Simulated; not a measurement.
A series of calculations on ThSi2

### Relaxation

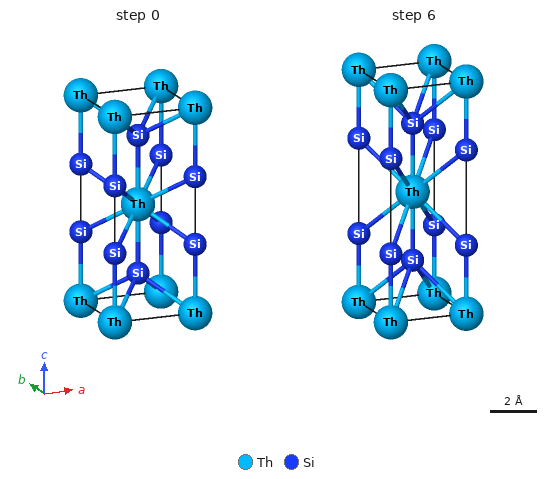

The structure of crystalline ThSi$_{2}$ (built on the MoSi2 type) (coarse preliminary run) before (left) and after (right) a relaxation, at one scale.

Style: ball-and-stick. Shown: the conventional cell (2 times the calculation's cell), slightly off an axis. Lengths and directions refer to the drawn axes.

These are results of DFT PBEsol, scalar-relativistic, plane waves, PAW, not measurements. Settings: plane-wave cutoff 420 eV; k-point mesh 8 × 8 × 8; occupations gaussian; smearing width 0.05 eV; no spin polarisation; cell relaxed at fixed volume; force threshold 0.04 eV/Å; at most 40 steps.

Q: What changed between the two?

A: Over 5 accepted moves (6 points after the start) the energy falls by 232 meV per atom. The largest force component goes from 0.58 to 0.0092 eV/Å. The pressure goes from −6.47 to −11.33 GPa. The SCF was repeated once at an unchanged geometry on a basis and grid sized afresh for the cell, which shifted the energy by 1.3 meV per atom at most. The largest moves relative to the cell, 0.43 Å, are those of Si atoms. Th stays in place. The drawn cell changes at constant volume: a = b 3.830 → 3.602 Å (−5.9 %), c 9.374 → 10.596 Å (+13.0 %). Among the contacts that change: Si–Si 3.088 → 4.349 Å, Si–Si 3.145 → 2.718 Å, Si–Th 3.117 → 3.349 Å, Si–Th 3.143 → 3.124 Å. Among the angles between lasting bonds that change: Th–Si–Th 120.6° → 99.0°, Th–Si–Th 119.7° → 130.5°, Th–Si–Th 75.8° → 65.1°. The space group stays I4/mmm (No. 139). The run took about 40 core-seconds on a shared host.

### Relaxation

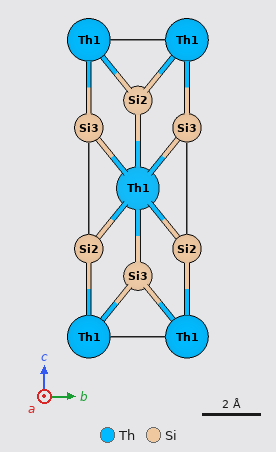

This is the input geometry for a relaxation of solid ThSi$_{2}$ (built on the MoSi2 type). The picture is a ball-and-stick view of the conventional cell (2 times the calculation's cell), seen along the a axis. Lengths and directions refer to the drawn axes.

Level of theory: DFT PBEsol, scalar-relativistic, plane waves, PAW.

Input
```yaml
crystal:
  lattice:
    - [-1.6987132923, 1.6987132923, 5.1361584215]
    - [1.6987132923, -1.6987132923, 5.1361584215]
    - [1.6987132923, 1.6987132923, -5.1361584215]
  atoms:
    - { symbol: Th, position: [0.0, 0.0, 0.0] }
    - { symbol: Si, position: [0.2961899947, 0.2961899947, 0.0] }
    - { symbol: Si, position: [0.7038100053, 0.7038100053, 0.0] }
basis:
  ecutwfc: 420
  ecutrho_ratio: 4
kpoints:
  mp_grid: { grid: [12, 12, 12] }
hamiltonian:
  xc: pbesol
scf:
  occupations: { method: gaussian, width: 0.05 }
output:
  forces: true
  stress: true
  eigenvalues: true
relax:
  f_tol: 0.01
  max_steps: 40
  cell: { stress_tol: 0.1, fix: [volume] }
```

What does the optimiser find from here?

No atom moves by more than 0.005 Å relative to the cell. The drawn cell changes at constant volume: a = b 3.397 → 3.406 Å (+0.2 %), c 10.272 → 10.223 Å (−0.5 %). Some distances before and after: Th1–Si2 3.043 → 3.027 Å, Th1–Th1 3.397 → 3.406 Å. The space group stays I4/mmm (No. 139). Over 1 accepted move (3 points after the start) the energy falls by 1.3 meV per cell of the calculation. The largest force component goes from 0.026 to 0.0048 eV/Å. The pressure goes from 0.32 to 0.51 GPa. The line search rejected the trial step at point 1 of the run, counted from 0. The SCF was repeated once at an unchanged geometry on a basis and grid sized afresh for the cell, which shifted the energy by less than 0.05 meV per cell of the calculation at most.

Step by step:

```csv
step,"E − E(0), meV/atom","largest force component, eV/Å","pressure, GPa",note
0,0.00,0.0256,0.32,
1,0.04,0.0602,0.72,rejected
2,-0.45,0.0048,0.51,
3,-0.45,0.0048,0.51,"same geometry, new basis"
```

The structure at the end:

```
CELL_PARAMETERS angstrom
-1.70277 1.70277 5.11170
1.70277 -1.70277 5.11170
1.70277 1.70277 -5.11170
ATOMIC_POSITIONS crystal
Th 0.00000 0.00000 0.00000
Si 0.29608 0.29608 0.00000
Si 0.70392 0.70392 0.00000
```

### A change

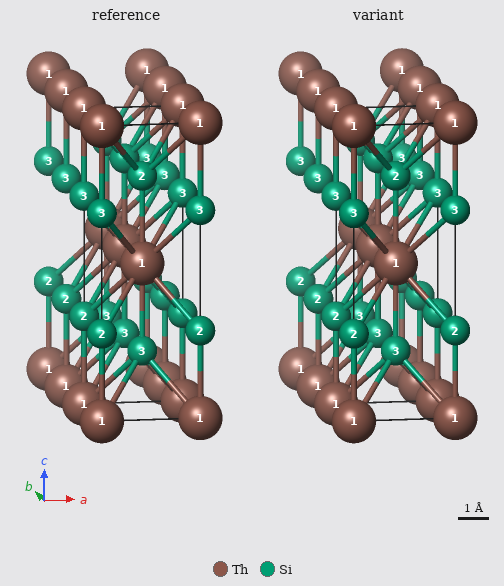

Left: crystalline ThSi₂ (built on the MoSi2 type). Right: the same structure after one change, at the same scale. A ball-and-stick model of the conventional cell (2 times the calculation's cell), repeated 1 × 3 × 1 with one cell outlined, seen slightly off an axis. Lengths and directions refer to the drawn axes.

Computed with DFT PBEsol, scalar-relativistic, plane waves, PAW. (plane-wave cutoff 420 eV; k-point mesh 12 × 12 × 12; occupations gaussian; smearing width 0.05 eV; no spin polarisation)

Which change leads from the left to the right?

Answer. The cell is strained by +3.0 % along a and none across it (volume +3.0 %), the atoms keeping their fractional coordinates. No relaxation follows.

And its effect?

Answer. It costs 9.7 meV per atom. Pressure: 0.1 GPa before, −2.6 GPa after. The principal stresses (compression positive) are −5.2 GPa along a and −1.3 GPa across it. The largest forces, 0.027 eV/Å, act on Si2 and Si3. Near-neighbour distances before and after: Si–Th 3.189 → 3.217 Å. The space group (tolerance 0.01 Å) goes from I4/mmm (No. 139) to Immm (No. 71).
